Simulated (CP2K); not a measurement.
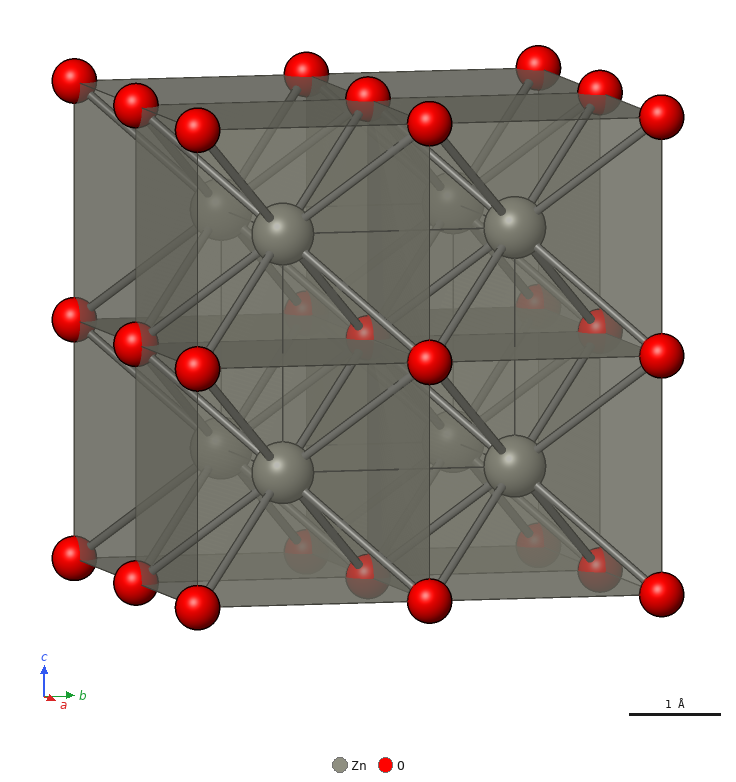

Figure 1. The input geometry (polyhedral view of the cell of the calculation, seen slightly off an axis; polyhedra are completed across the faces of the cell).

## ZnO: single-point calculation

ZnO (Pm-3m, 2 atoms in the cell), computed with DFTB (self-consistent charges), tables shipped with the program (CP2K 2026.2).

The structure was built on a prototype by a generator. The run did not end well. The geometry comes from this level: r2SCAN.

**Input**
```
&GLOBAL
 PROJECT run
 RUN_TYPE ENERGY_FORCE
 PRINT_LEVEL LOW
&END GLOBAL
&FORCE_EVAL
 METHOD QS
 STRESS_TENSOR ANALYTICAL
 &DFT
  &QS
   METHOD DFTB
   &DFTB
    SELF_CONSISTENT T
    DO_EWALD T
    &PARAMETER
     PARAM_FILE_PATH DFTB/scc
     PARAM_FILE_NAME scc_parameter
    &END PARAMETER
   &END DFTB
  &END QS
  &POISSON
   &EWALD
    EWALD_TYPE SPME
    GMAX 25
   &END EWALD
  &END POISSON
  &KPOINTS
   SCHEME MONKHORST-PACK 5 5 5
   SYMMETRY F
   FULL_GRID F
  &END KPOINTS
  &SCF
   ADDED_MOS 8
   EPS_SCF 1e-6
   MAX_SCF 80
   &DIAGONALIZATION
   &END DIAGONALIZATION
   &MIXING
    METHOD DIRECT_P_MIXING
    ALPHA 0.3
   &END MIXING
   &SMEAR
    METHOD FERMI_DIRAC
    ELECTRONIC_TEMPERATURE [K] 232
   &END SMEAR
   &PRINT
    &ITERATION_INFO
    &END ITERATION_INFO
   &END PRINT
  &END SCF
  &PRINT
   &BAND_STRUCTURE
    FILE_NAME bands.bs
    ADDED_MOS 6
    &KPOINT_SET
     UNITS B_VECTOR
     SPECIAL_POINT 0.00000000 0.00000000 0.00000000
     NPOINTS 0
    &END KPOINT_SET
    &KPOINT_SET
     UNITS B_VECTOR
     SPECIAL_POINT 0.00000000 0.50000000 0.00000000
     NPOINTS 0
    &END KPOINT_SET
    &KPOINT_SET
     UNITS B_VECTOR
     SPECIAL_POINT 0.50000000 0.50000000 0.00000000
     NPOINTS 0
    &END KPOINT_SET
    &KPOINT_SET
     UNITS B_VECTOR
     SPECIAL_POINT 0.50000000 0.50000000 0.50000000
     NPOINTS 0
    &END KPOINT_SET
    &KPOINT_SET
     UNITS B_VECTOR
     SPECIAL_POINT 0.25000000 0.00000000 0.00000000
     NPOINTS 0
    &END KPOINT_SET
    &KPOINT_SET
     UNITS B_VECTOR
     SPECIAL_POINT 0.00000000 0.25000000 0.00000000
     NPOINTS 0
    &END KPOINT_SET
    &KPOINT_SET
     UNITS B_VECTOR
     SPECIAL_POINT 0.00000000 0.00000000 0.25000000
     NPOINTS 0
    &END KPOINT_SET
    &KPOINT_SET
     UNITS B_VECTOR
     SPECIAL_POINT 0.25000000 0.25000000 0.00000000
     NPOINTS 0
    &END KPOINT_SET
    &KPOINT_SET
     UNITS B_VECTOR
     SPECIAL_POINT 0.25000000 0.00000000 0.25000000
     NPOINTS 0
    &END KPOINT_SET
    &KPOINT_SET
     UNITS B_VECTOR
     SPECIAL_POINT 0.00000000 0.25000000 0.25000000
     NPOINTS 0
    &END KPOINT_SET
    &KPOINT_SET
     UNITS B_VECTOR
     SPECIAL_POINT 0.25000000 0.25000000 0.25000000
     NPOINTS 0
    &END KPOINT_SET
   &END BAND_STRUCTURE
  &END PRINT
 &END DFT
 &SUBSYS
  &CELL
   A 2.64617096 0.00000000 0.00000000
   B 0.00000000 2.64617096 0.00000000
   C -0.00000000 0.00000000 2.64617096
  &END CELL
  &COORD
   SCALED
   Zn -0.00000000 0.00000000 -0.00000000
   O 0.50000000 0.50000000 0.50000000
  &END COORD
 &END SUBSYS
 &PRINT
  &STRESS_TENSOR
  &END STRESS_TENSOR
  &FORCES
  &END FORCES
 &END PRINT
&END FORCE_EVAL
```

Machine: 2 threads of Arm Neoverse V1, 24 GiB of memory available, shared host.

Launched with:
```bash
cp2k.psmp -i run.inp
```

**The program's output**
```
*** 'DO_EWALD' is deprecated and may be removed in a future version: Use  ***
 *** SUBSYS/CELL/PERIODIC to select periodicity. DO_EWALD is retained only ***
 *** as a debug override for the DFTB Ewald path.                          ***

                                           8gnzv8

 CP2K| version string:                                       CP2K version 2026.2
 CP2K|            -lib tblite libvori libbqb
 CP2K| Input file name                                                   run.inp

 GLOBAL| Force Environment number                                              1
 GLOBAL| Cholesky decomposition library                                ScaLAPACK
 GLOBAL| Direct generalized diagonalization requested                          F
 GLOBAL| Matrix multiplication library                                 ScaLAPACK

 GENERATE|  Preliminary Number of Bonds generated:                             0
 GENERATE|  Achieved consistency in connectivity generation.

              #####   #####        # ######  ####### ####### ######
             #     # #     #      #  #     # #          #    #     #
             #     # #           #   #     # #          #    #     #
             #     #  #####     #    #     # #####      #    ######
             #   # #       #   #     #     # #          #    #     #
             #    #  #     #  #      #     # #          #    #     #
              #### #  #####  #       ######  #          #    ######

                                    Version 0.2
                               J. Hutter and T. Heine

 EWALD| Summation is done by:                                               SPME
 EWALD| Alpha parameter [       ANGSTROM^-1]                              0.3500
 EWALD| Real Space Cutoff [          ANGSTROM]                            9.6398
 EWALD| G-space max. Miller index                         25        25        25
 EWALD| Spline interpolation order                                             6

 *** available. The full set of unoccupied MOs will be used. Use           ***
 *** 'ADDED_MOS -1' to always use all available MOs and to get rid of this ***
 *** warning.                                                              ***

 TOTAL NUMBERS AND MAXIMUM NUMBERS

  Total number of            - Atomic kinds:                                   2
                             - Atoms:                                          2
                             - Shell sets:                                     0
                             - Shells:                                         5
                             - Primitive Cartesian functions:                  0
                             - Cartesian basis functions:                     14
                             - Spherical basis functions:                     13

  Maximum angular momentum of the orbital basis functions:                     2

  LRI_AUX Basis:
  Total number of            - Shell sets:                                     0
                             - Shells:                                         5
                             - Primitive Cartesian functions:                  0
                             - Cartesian basis functions:                     14
                             - Spherical basis functions:                     13
                               Maximum angular momentum                        2

  RI_HXC Basis:
  Total number of            - Shell sets:                                     0
                             - Shells:                                         5
                             - Primitive Cartesian functions:                  0
                             - Cartesian basis functions:                     14
                             - Spherical basis functions:                     13
                               Maximum angular momentum                        2

  AUX_FIT ADMM-Basis:
  Total number of            - Shell sets:                                     0
                             - Shells:                                         5
                             - Primitive Cartesian functions:                  0
                             - Cartesian basis functions:                     14
                             - Spherical basis functions:                     13
                               Maximum angular momentum                        2

  Nuclear Basis:
  Total number of            - Quantum atomic kinds:                           0
                             - Quantum atoms:                                  0
                             - Shell sets:                                     0
                             - Shells:                                         5
                             - Primitive Cartesian functions:                  0
                             - Cartesian basis functions:                     14
                             - Spherical basis functions:                     13
                               Maximum angular momentum                        2

 SCF PARAMETERS         Density guess:                                    ATOMIC
                        --------------------------------------------------------
                        max_scf:                                              80
                        max_scf_history:                                       0
                        max_diis:                                              4
                        --------------------------------------------------------
                        eps_scf:                                        1.00E-06
                        eps_scf_history:                                0.00E+00
                        eps_diis:                                       1.00E-01
                        eps_eigval:                                     1.00E-05
                        --------------------------------------------------------
                        level_shift [a.u.]:                             0.000000
                        added MOs                                         4    0
                        --------------------------------------------------------
                        Mixing method:                           DIRECT_P_MIXING
                        --------------------------------------------------------
                        Smear method:                                FERMI_DIRAC
                        Electronic temperature [K]:                        232.0
                        Electronic temperature [a.u.]:                  7.35E-04
                        Accuracy threshold:                             1.00E-10
                        --------------------------------------------------------
                        No outer SCF

 Extrapolation method: initial_guess

 Number of electrons:                                                         18
 Number of occupied orbitals:                                                  9
 Number of molecular orbitals:                                                13

 Number of orbital functions:                                                 13
 Number of independent orbital functions:                                     13

 SCF WAVEFUNCTION OPTIMIZATION

  ------------------------------------------------------------------------------
     1 P_Mix/Diag. 0.30E+00    0.1     1.79558946        -7.3299083204 -7.33E+00
     2 P_Mix/Diag. 0.30E+00    0.1     0.52531532        -7.3918842267 -6.20E-02
     3 P_Mix/Diag. 0.30E+00    0.1     1.22815773        -7.4024132022 -1.05E-02
     4 P_Mix/Diag. 0.30E+00    0.1     0.51182711        -7.4407991702 -3.84E-02
     5 P_Mix/Diag. 0.30E+00    0.1     0.93948059        -7.4321775641  8.62E-03
     6 P_Mix/Diag. 0.30E+00    0.1     0.49820068        -7.4614234710 -2.92E-02
     7 P_Mix/Diag. 0.30E+00    0.1     0.79308465        -7.4461379866  1.53E-02
     8 P_Mix/Diag. 0.30E+00    0.1     0.55190186        -7.4711817018 -2.50E-02
     9 P_Mix/Diag. 0.30E+00    0.1     0.72079250        -7.4529375025  1.82E-02
    10 P_Mix/Diag. 0.30E+00    0.1     0.60257982        -7.4759404949 -2.30E-02
    11 P_Mix/Diag. 0.30E+00    0.1     0.68533256        -7.4562667325  1.97E-02
    12 P_Mix/Diag. 0.30E+00    0.1     0.62740631        -7.4782709027 -2.20E-02
    13 P_Mix/Diag. 0.30E+00    0.1     0.66795492        -7.4578978998  2.04E-02
    14 P_Mix/Diag. 0.30E+00    0.1     0.63957093        -7.4794127165 -2.15E-02
    15 P_Mix/Diag. 0.30E+00    0.1     0.65943974        -7.4586971623  2.07E-02
    16 P_Mix/Diag. 0.30E+00    0.1     0.64553158        -7.4799722000 -2.13E-02
    17 P_Mix/Diag. 0.30E+00    0.1     0.65526729        -7.4590888003  2.09E-02
    18 P_Mix/Diag. 0.30E+00    0.1     0.64845229        -7.4802463466 -2.12E-02
    19 P_Mix/Diag. 0.30E+00    0.1     0.65322279        -7.4592807029  2.10E-02
    20 P_Mix/Diag. 0.30E+00    0.1     0.64988344        -7.4803806784 -2.11E-02
    21 P_Mix/Diag. 0.30E+00    0.1     0.65222099        -7.4593747351  2.10E-02
    22 P_Mix/Diag. 0.30E+00    0.1     0.65058470        -7.4804465010 -2.11E-02
    23 P_Mix/Diag. 0.30E+00    0.1     0.65173010        -7.4594208110  2.10E-02
    24 P_Mix/Diag. 0.30E+00    0.1     0.65092832        -7.4804787541 -2.11E-02
    25 P_Mix/Diag. 0.30E+00    0.1     0.65148957        -7.4594433881  2.10E-02
    26 P_Mix/Diag. 0.30E+00    0.1     0.65109670        -7.4804945581 -2.11E-02
    27 P_Mix/Diag. 0.30E+00    0.1     0.65137171        -7.4594544509  2.10E-02
    28 P_Mix/Diag. 0.30E+00    0.1     0.65117920        -7.4805023020 -2.10E-02
    29 P_Mix/Diag. 0.30E+00    0.1     0.65131396        -7.4594598717  2.10E-02
    30 P_Mix/Diag. 0.30E+00    0.1     0.65121963        -7.4805060966 -2.10E-02
    31 P_Mix/Diag. 0.30E+00    0.1     0.65128566        -7.4594625279  2.10E-02
    32 P_Mix/Diag. 0.30E+00    0.1     0.65123944        -7.4805079559 -2.10E-02
    33 P_Mix/Diag. 0.30E+00    0.1     0.65127179        -7.4594638294  2.10E-02
    34 P_Mix/Diag. 0.30E+00    0.1     0.65124914        -7.4805088670 -2.10E-02
    35 P_Mix/Diag. 0.30E+00    0.1     0.65126500        -7.4594644671  2.10E-02
    36 P_Mix/Diag. 0.30E+00    0.1     0.65125390        -7.4805093134 -2.10E-02
    37 P_Mix/Diag. 0.30E+00    0.1     0.65126167        -7.4594647796  2.10E-02
    38 P_Mix/Diag. 0.30E+00    0.1     0.65125623        -7.4805095321 -2.10E-02
    39 P_Mix/Diag. 0.30E+00    0.1     0.65126004        -7.4594649328  2.10E-02
    40 P_Mix/Diag. 0.30E+00    0.1     0.65125737        -7.4805096393 -2.10E-02
    41 P_Mix/Diag. 0.30E+00    0.1     0.65125924        -7.4594650078  2.10E-02
    42 P_Mix/Diag. 0.30E+00    0.1     0.65125793        -7.4805096919 -2.10E-02
    43 P_Mix/Diag. 0.30E+00    0.1     0.65125884        -7.4594650446  2.10E-02
    44 P_Mix/Diag. 0.30E+00    0.1     0.65125820        -7.4805097176 -2.10E-02
    45 P_Mix/Diag. 0.30E+00    0.1     0.65125865        -7.4594650626  2.10E-02
    46 P_Mix/Diag. 0.30E+00    0.1     0.65125834        -7.4805097302 -2.10E-02
    47 P_Mix/Diag. 0.30E+00    0.1     0.65125856        -7.4594650714  2.10E-02
    48 P_Mix/Diag. 0.30E+00    0.1     0.65125840        -7.4805097364 -2.10E-02
    49 P_Mix/Diag. 0.30E+00    0.1     0.65125851        -7.4594650757  2.10E-02
    50 P_Mix/Diag. 0.30E+00    0.1     0.65125844        -7.4805097394 -2.10E-02
    51 P_Mix/Diag. 0.30E+00    0.1     0.65125849        -7.4594650778  2.10E-02
    52 P_Mix/Diag. 0.30E+00    0.1     0.65125845        -7.4805097409 -2.10E-02
    53 P_Mix/Diag. 0.30E+00    0.1     0.65125848        -7.4594650789  2.10E-02
    54 P_Mix/Diag. 0.30E+00    0.1     0.65125846        -7.4805097416 -2.10E-02
    55 P_Mix/Diag. 0.30E+00    0.1     0.65125847        -7.4594650794  2.10E-02
    56 P_Mix/Diag. 0.30E+00    0.1     0.65125846        -7.4805097420 -2.10E-02
    57 P_Mix/Diag. 0.30E+00    0.1     0.65125847        -7.4594650796  2.10E-02
    58 P_Mix/Diag. 0.30E+00    0.1     0.65125847        -7.4805097422 -2.10E-02
    59 P_Mix/Diag. 0.30E+00    0.1     0.65125847        -7.4594650798  2.10E-02
    60 P_Mix/Diag. 0.30E+00    0.1     0.65125847        -7.4805097422 -2.10E-02
    61 P_Mix/Diag. 0.30E+00    0.1     0.65125847        -7.4594650798  2.10E-02
    62 P_Mix/Diag. 0.30E+00    0.1     0.65125847        -7.4805097423 -2.10E-02
    63 P_Mix/Diag. 0.30E+00    0.1     0.65125847        -7.4594650798  2.10E-02
    64 P_Mix/Diag. 0.30E+00    0.1     0.65125847        -7.4805097423 -2.10E-02
    65 P_Mix/Diag. 0.30E+00    0.1     0.65125847        -7.4594650799  2.10E-02
    66 P_Mix/Diag. 0.30E+00    0.1     0.65125847        -7.4805097423 -2.10E-02
    67 P_Mix/Diag. 0.30E+00    0.1     0.65125847        -7.4594650799  2.10E-02
    68 P_Mix/Diag. 0.30E+00    0.1     0.65125847        -7.4805097423 -2.10E-02
    69 P_Mix/Diag. 0.30E+00    0.1     0.65125847        -7.4594650799  2.10E-02
    70 P_Mix/Diag. 0.30E+00    0.1     0.65125847        -7.4805097423 -2.10E-02
    71 P_Mix/Diag. 0.30E+00    0.1     0.65125847        -7.4594650799  2.10E-02
    72 P_Mix/Diag. 0.30E+00    0.1     0.65125847        -7.4805097423 -2.10E-02
    73 P_Mix/Diag. 0.30E+00    0.1     0.65125847        -7.4594650799  2.10E-02
    74 P_Mix/Diag. 0.30E+00    0.1     0.65125847        -7.4805097423 -2.10E-02
    75 P_Mix/Diag. 0.30E+00    0.1     0.65125847        -7.4594650799  2.10E-02
    76 P_Mix/Diag. 0.30E+00    0.1     0.65125847        -7.4805097423 -2.10E-02
    77 P_Mix/Diag. 0.30E+00    0.1     0.65125847        -7.4594650799  2.10E-02
    78 P_Mix/Diag. 0.30E+00    0.1     0.65125847        -7.4805097423 -2.10E-02
    79 P_Mix/Diag. 0.30E+00    0.1     0.65125847        -7.4594650799  2.10E-02
    80 P_Mix/Diag. 0.30E+00    0.1     0.65125847        -7.4805097423 -2.10E-02

  Leaving inner SCF loop after reaching    80 steps.

  Core Hamiltonian energy:                                     -7.61211707128019
  Repulsive potential energy:                                   0.07532647956499
  Electronic energy:                                            0.05628084939596
  Dispersion energy:                                            0.00000000000000
  Electronic entropic energy:                                  -0.00005529643136
  Fermi energy:                                                -0.05767129526813

  Total energy:                                                -7.48050974231924
  Total energy (extrapolated to T->0):                         -7.48048209410356

 *******************************************************************************
 *   ___                                                                       *
 *  /   \                                                                      *
 * [ABORT]                                                                     *
 *  \___/     SCF run NOT converged. To continue the calculation regardless,   *
 *    |             please set the keyword IGNORE_CONVERGENCE_FAILURE.         *
 *  O/|                                                                        *
 * /| |                                                                        *
 *******************************************************************************

 ===== Routine Calling Stack =====

            4 scf_env_do_scf
            3 qs_energies
            2 qs_forces
            1 CP2K

Program received signal SIGABRT: Process abort signal.

Backtrace for this error:
#0  0x5f06ddeef957 in ???
#1  0x5f06fe7a4cac in __pthread_kill_implementation
#2  0x5f06fe74bfb7 in raise
#3  0x5f06fe735d37 in abort
#4  0x5f06de5c2d83 in ???
#5  0x5f06de5c4297 in ???
#6  0x5f06df4999ab in ???
#7  0x5f06df4a3c7b in ???
#8  0x5f06df31555b in ???
#9  0x5f06de1a4d13 in ???
#10  0x5f06ddf9a0cf in ???
#11  0x5f06de87745f in ???
#12  0x5f06de879d0b in ???
#13  0x5f06ddf90db3 in ???
#14  0x5f06ddf8ef13 in ???
#15  0x5f06fe736573 in __libc_start_call_main
#16  0x5f06fe736657 in __libc_start_main_impl
#17  0x5f06ddf8f06f in ???
#18  0xffffffffffffffff in ???
```

**What the run reported**

```csv
quantity,value
outcome,not converged
space group (tolerance 0.01 Å),Pm-3m (221)
wall time,6.1 s (CPU time 11 s)
peak memory,0.14 GiB
```

**What went wrong**

The run did not converge. Its last values aren't those of a finished run.
